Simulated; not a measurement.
Take the following structure.

```cif
data_structure
_symmetry_space_group_name_H-M 'C m c m'
_symmetry_Int_Tables_number 63
_cell_length_a 4.1254
_cell_length_b 10.9015
_cell_length_c 4.0650
_cell_angle_alpha 90.000
_cell_angle_beta 90.000
_cell_angle_gamma 90.000
_cell_volume 182.82
loop_
_atom_site_label
_atom_site_type_symbol
_atom_site_symmetry_multiplicity
_atom_site_Wyckoff_symbol
_atom_site_fract_x
_atom_site_fract_y
_atom_site_fract_z
_atom_site_occupancy
Th1 Th 4 c 0.00000 0.14525 0.75000 1
Co1 Co 4 c 0.00000 0.43600 0.75000 1
```

> Characterise the structure given above.

It has the composition ThCo. The structure has Cmcm (No. 63) symmetry and a base-centred orthorhombic lattice. Atoms per cell: 8 (4 Th, 4 Co). Th is coordinated by seven Co at 3.03 to 3.17 Å. Each Co atom is coordinated by seven Th and two Co (3.03 to 3.17 Å to Th, 2.47 Å to Co). The bonds build a three-dimensional framework.

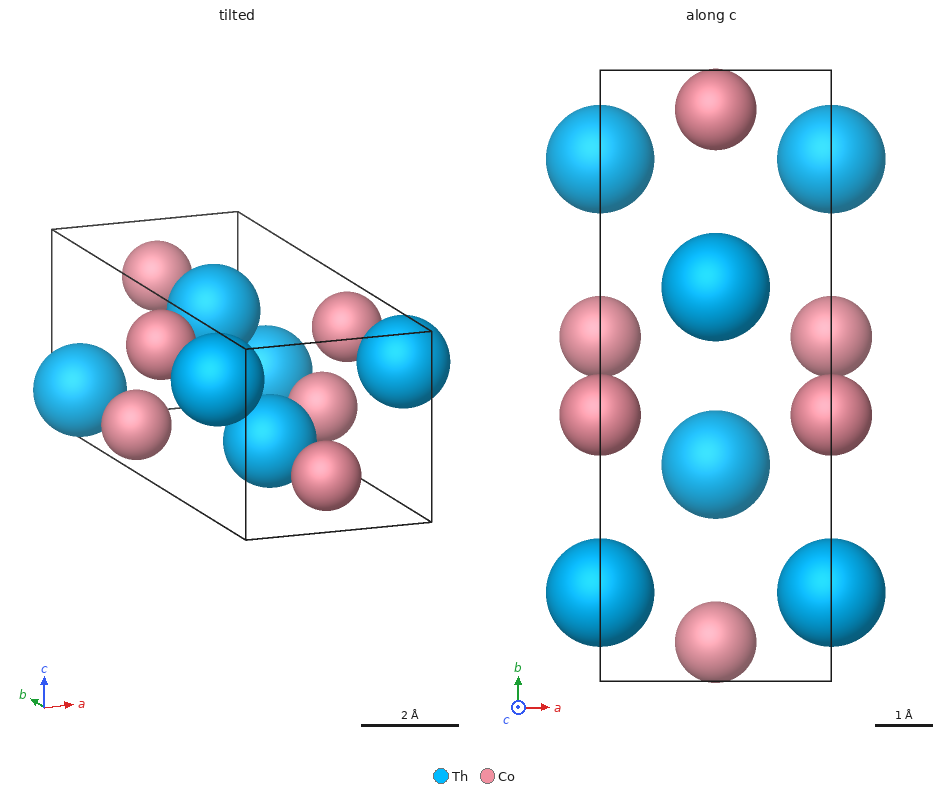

The figure gives a spheres-only picture of the atoms, viewed slightly off an axis and along the c axis. The wireframe shows the conventional unit cell. Colours: thorium blue, cobalt pink.

It derives from a structure type known for this compound. Earlier steps of the study, as a rule a relaxation of our own, may have changed the cell and positions, so they can lie some per cent off the listed ones. It was run through an electronic-structure code as a DFT input.

At this level of theory the run's own cell isn't at rest (stretched, at -7 GPa), so its distances can differ from those at equilibrium, the more so the softer the solid.

The PBE single point behind this (4 atoms in its input) took 8.8 s of wall time on 4 threads of Intel Xeon Platinum 8488C (Sapphire Rapids), with a peak memory of 0.71 GiB. Launch command: `dft run input.yaml --threads 4 --pin off --max-ram 8192MiB --backend cpu --events-out ev --progress --plain --runs-dir out`. The host was shared with other jobs. The program was a development build.
